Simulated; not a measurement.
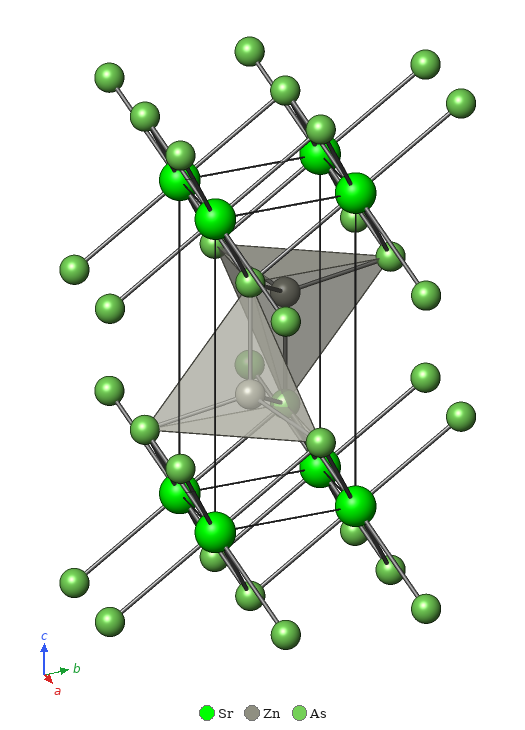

The crystal in a polyhedral representation, seen slightly off an axis. Atoms at the boundary of the conventional unit cell (the box) are drawn once for each face, edge or corner they touch. Some neighbours outside the box are added.

SrZn2As2, CaAl₂Si₂ type, space group P-3m1 (No. 164), a = 4.216 Å, b = 4.216 Å, c = 7.267 Å, α = 90.00°, β = 90.00°, γ = 120.00°. It goes back to a structure type filled with these elements by a generator (whether the compound takes this form wasn't checked). Earlier steps of the study may have refined or changed the cell and positions. It was the input of a calculation with the program.

This one geometry was computed with an electronic-structure code (DFT, plane waves, PAW) at six levels of theory: PBE0, r2SCAN, PBE with spin-orbit coupling, LDA, r2SCANh and PBE. It was relaxed beforehand with r2SCAN.

### Which level gives the highest pressure at this volume, and what does that say about its equilibrium volume?

Highest: PBE with spin-orbit coupling (1.6 GPa) and PBE (1.6 GPa), which points to the largest equilibrium volume. Lowest, with the smallest volume: LDA (-3.8 GPa). Levels within 0.5 GPa of each other can't be told apart.

### How does the band gap change with the level of theory?

LDA: a gap of 0.17 eV, indirect; PBE with spin-orbit coupling: a gap of 0.22 eV, indirect, though the smallest direct gap is only 8 meV larger; PBE: a gap of 0.32 eV, indirect, though the smallest direct gap is only 7 meV larger; r2SCAN: a gap of 0.72 eV, indirect, though the smallest direct gap is only 3 meV larger; r2SCANh: a gap of 1.22 eV, indirect, though the smallest direct gap is only 3 meV larger; PBE0: a gap of 1.74 eV, indirect, though the smallest direct gap is only 4 meV larger.

### Collect the results in a table.

| level | cutoff (eV) | k-mesh of the run's cell | gap (eV) | pressure (GPa) |
| --- | --- | --- | --- | --- |
| PBE0 | 420 | 6×6×2 | 1.74 | 0.7 |
| r2SCAN | 500 | 12×12×4 | 0.72 | 0.0 |
| PBE with spin-orbit coupling | 420 | 12×12×4 | 0.22 | 1.6 |
| LDA | 420 | 12×12×4 | 0.17 | -3.8 |
| r2SCANh | 500 | 6×6×2 | 1.22 | 0.0 |
| PBE | 420 | 12×12×4 | 0.32 | 1.6 |

Gaps are taken on the k-mesh, the band path or extra points of each run.

Timing: 6 timed runs behind this (inputs of 5 atoms) needed 9.8 s to 4 min of wall time each (median 40 s), on 4 threads of AMD EPYC 7R43 (Zen 3). For example: LDA single point, 9.8 s; PBE band structure, 12 s; r2SCAN single point, 19 s; PBE0 single point, 2.7 min; r2SCANh single point, 4 min. Launch command: `dft run input.yaml --threads 4 --pin off --max-ram 7372MiB --backend cpu --events-out ev --progress --plain --runs-dir out`. The times give a sense of scale, and aren't a controlled comparison. The hosts were shared, and the program was a development build.
